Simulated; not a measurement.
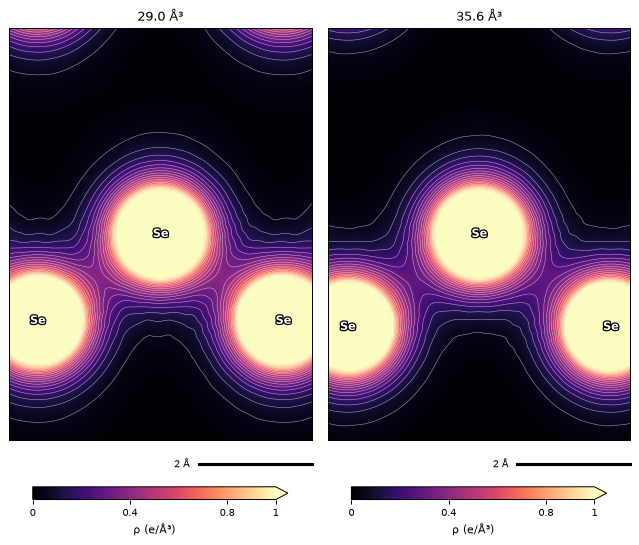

Se. The valence pseudo-density of cells scaled evenly to different volumes (given per atom above each panel), on the (101̄) plane of each (indices in the axes of the cell below), at one length scale and on one colour scale.

A generated structure, not necessarily the stable one.

Computed with DFT, RPBE, plane waves (420 eV) with PAW, scalar-relativistic.

The density is the valence pseudo-density of a PAW calculation; it isn't the true density close to the nuclei.

The largest cell:

```
Se
1.0
     0.00000    3.29019    3.29019
     3.29019    0.00000    3.29019
     3.29019    3.29019    0.00000
Se
2
Direct
  0.12500 0.12500 0.12500
  0.87500 0.87500 0.87500
```

| volume (Å³/atom) | Se–Se contact in the plane (Å) | ρ at its midpoint (e/Å³) | pressure (GPa) | 
| --- | --- | --- | --- |
| 29.02 | 2.661 | 0.383 | 5.7 | 
| 30.34 | 2.701 | ? | ? | 
| 35.62 | 2.849 | 0.285 | −2.3 | 

Question: What values belong in the row with question marks?

Answer: Over the known rows ln ρ falls by 1.57 per Å of Se–Se distance (the line through the two), which gives 0.360 e/Å³ at 2.701 Å; the calculation gives 0.358 e/Å³. For the pressure, a straight line in volume between the neighbouring rows gives 4.1 GPa; the calculation gives 3.4, lower because pressure rises ever faster on compression.

Time and hardware: 3 timed runs behind this (RPBE equation of state; inputs of 2 atoms) took 2 to 2.7 s of wall time each, on 2 threads of Arm Neoverse V1. The hosts were shared with other jobs. The program was a development build.
